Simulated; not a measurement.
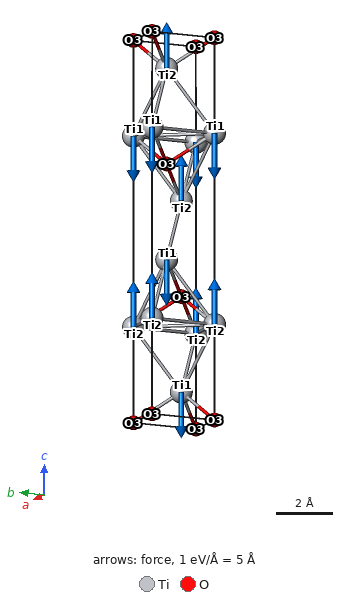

Starting geometry of a crystal of Ti₂O (built on the cadmium chloride_166 type) with the computed forces as blue arrows. Style: ball-and-stick. Shown: the conventional cell (3 times the calculation's cell), from a free direction. Lengths and directions refer to the drawn axes.

Case: anti-cadmium chloride type (R-3m, No. 166).

All numbers below come from an electronic-structure code, DFT PBE, scalar-relativistic, plane waves, PAW. (plane-wave cutoff 420 eV; k-point mesh 18 × 18 × 18; occupations gaussian; smearing width 0.1 eV; no spin polarisation; cell and atoms relaxed; force threshold 0.01 eV/Å; at most 80 steps)

> Is this structure relaxed? If not, where do the atoms go?

It isn't relaxed: the largest force vector, on Ti atoms, is 0.34 eV/Å. Measured relative to the changing cell, the final displacements run against the starting forces (cosine between the two patterns −1.00). The largest moves relative to the cell, 0.095 Å, are those of Ti1 and Ti2. Ti1 goes along +c. O stays in place. The volume changes by −3.3 %, with a = b 3.074 → 2.911 Å (−5.3 %), c 13.928 → 15.027 Å (+7.9 %). Near-neighbour distances that change, for instance: Ti1–Ti2 2.922 → 3.176 Å, Ti1–Ti1 3.074 → 2.911 Å, Ti1–Ti2 (another image) 2.922 → 2.860 Å, Ti1–O3 2.121 → 2.154 Å. Among the angles between lasting bonds that change: Ti1–O3–Ti1 92.9° → 85.0°, Ti1–O3–Ti2 87.1° → 95.0°. The space group stays R-3m (No. 166). The energy falls by 34.4 meV per atom in 10 accepted moves (13 points after the start). The largest force component goes from 0.34 to under 0.0001 eV/Å. The pressure goes from −2.81 to 0.00 GPa. The line search rejected the trial step at point 6 of the run, counted from 0. At 2 points the geometry stayed and the basis and grid were re-selected for the new cell (energy shift of 1.2 meV per atom at most each time).

The PBE cell relaxation behind this (3 atoms in its input) took 6.5 min (wall time) on one thread of Arm Neoverse V2, with a peak memory of 0.65 GiB. Launch command: `dft run input.yaml --threads 1 --pin off --max-ram 2560MiB --backend cpu --events-out ev --progress --plain --runs-dir out`. The host was shared, so the time is rough. The program was a development build.
